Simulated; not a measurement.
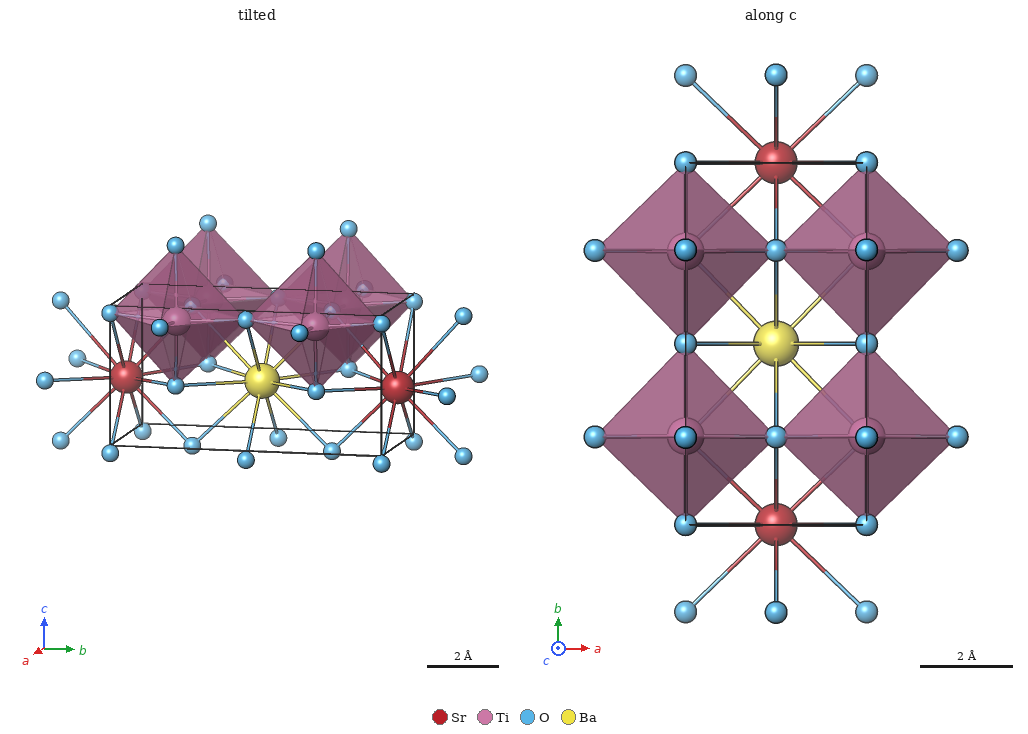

Polyhedral representation of a periodic structure, projected slightly off an axis and along the c axis. The conventional unit cell is drawn as a box. Some atoms of the next cells are drawn as well.

BaSrTi2O6, space group Pmm2 (No. 25), a = 3.94 Å, b = 7.88 Å, c = 4.01 Å, α = 90.00°, β = 90.00°, γ = 90.00°.

All computed values are from difference of finished runs, DFT, HSE06, plane waves, PAW. Settings: wavefunction cutoff 420 eV.

Q: What is the electronic character?

A: An insulator at this level, with a gap of 3.34 eV.

It goes back to a structure type filled with these elements by a generator (whether the compound takes this form wasn't checked). Earlier steps of the study may have refined or changed the cell and positions. It was the input of a calculation with the program.
